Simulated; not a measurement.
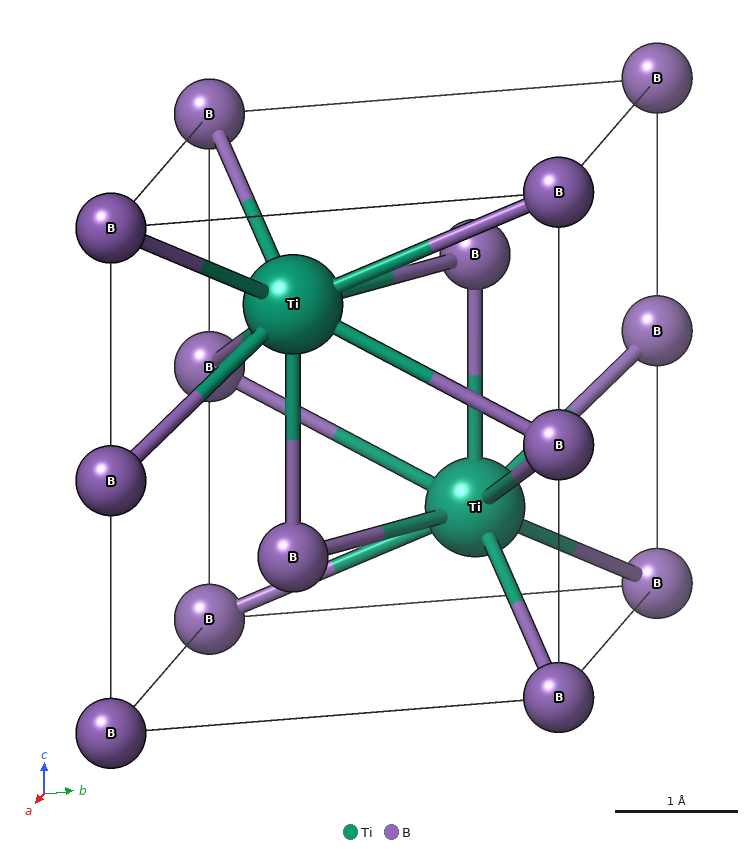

Crystal structure, ball-and-stick style, seen slightly off an axis. Atoms at the boundary of the conventional unit cell (the box) are drawn once for each face, edge or corner they touch. Cell: a = 3.89 Å, b = 3.89 Å, c = 4.31 Å, α = 90.00°, β = 90.00°, γ = 120.00°.

It goes back to a random cell made by a generator, so it need not be a real form of the compound. Earlier steps of the study may have refined or changed the cell and positions. It went into a calculation with the program.

Q: Summary of the structure:

A: It has the composition TiB$_{2}$. Space group P6_3/mmc (No. 194), lattice primitive hexagonal. In terms of structure types, this is Ni₂In type. The cell comprises 2 formula units: 2 Ti, 4 B. The neighbours of Ti are eleven B at about 2.2 to 2.5 Å. B takes two kinds of site: 2a with six Ti in a distorted octahedral arrangement at about 2.5 Å; 2d with five Ti in a trigonal bipyramidal arrangement at about 2.2 Å. Some metal-metal contacts may not be counted. The bonds build a three-dimensional framework.

Method: DFT PBE, scalar-relativistic, plane waves, PAW; 420 eV cutoff, 12×12×10 k-mesh, Gaussian smearing of 0.1 eV, no spin polarisation.

Q: Does it come out as a metal, or with a gap?

A: No gap: in this calculation bands cross the Fermi level.

Q: Give the Bader charge of each element.

A: Ti +1.28 e; B -0.88 to -0.41 e.

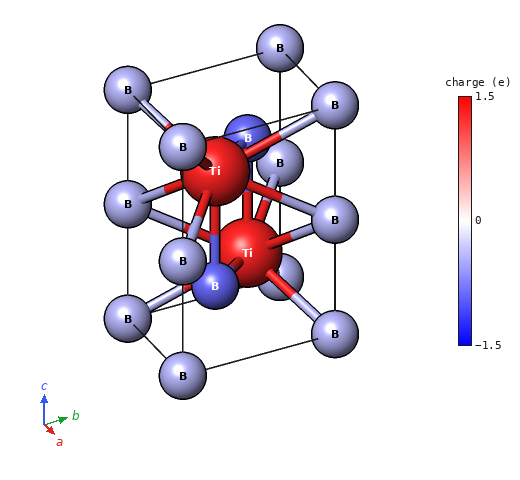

The atoms coloured by those charges. The run's cell of 6 atoms is drawn.

Q: Does this geometry sit at a stationary point of the energy?

A: Yes. All forces vanish to within 0.01 eV/Å. The pressure is 0.0 GPa, close to zero.

Cost: the PBE single point behind this (6 atoms in its input) took 78 s of wall time on one thread of Intel Xeon at 2.7 GHz, with a peak memory of 0.51 GiB. Launch command: `dft run input.yaml --threads 1 --pin off --max-ram 2560MiB --backend cpu --events-out ev --progress --plain --runs-dir out`. The host was shared, so the time is rough. The program was a development build.
